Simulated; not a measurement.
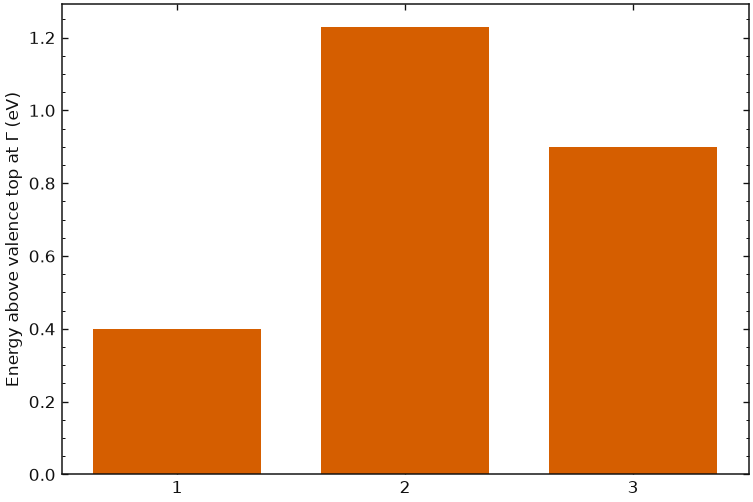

Lowest conduction level at Γ, counted from the valence-band top at Γ, by several methods on one cell of zincblende CdTe, space group F-43m, 2 atoms in the primitive cell, relaxed with r2SCAN; cubic a = 6.560 Å. All runs are with spin-orbit coupling and carry no moments.

Question: Which column is which method? They are PBE, r2SCAN and HSE06.

Answer: 1 is PBE; 2 is HSE06; 3 is r2SCAN.

| method | program | Γ (eV) |
| --- | --- | --- |
| PBE | unnamed code | 0.40 |
| r2SCAN | unnamed code | 0.90 |
| HSE06 | unnamed code | 1.23 |

Settings. PBE: built-in PAW set, 6×6×6 k mesh, 420 eV cutoff, Fermi-Dirac smearing of 0.02 eV. r2SCAN: built-in PAW set, 6×6×6 k mesh, 500 eV cutoff, Fermi-Dirac smearing of 0.02 eV. HSE06: built-in PAW set, 4×4×4 k mesh, 420 eV cutoff, fixed occupations.

LDA, GGA and most meta-GGA functionals understate gaps. r2SCAN and HSE06: the PAW data sets were made with another functional. HSE06: the k mesh is thin for exact exchange.

Run times: 3 timed runs behind this (inputs of 2 atoms) took 4.6 to 85 s of wall time each, on 2 to 4 threads of AMD EPYC 7R13 (Zen 3) or Arm Neoverse V2, plus one NVIDIA H100 GPU for one of the runs. The hosts were shared, so the times are rough. The program was a development build.
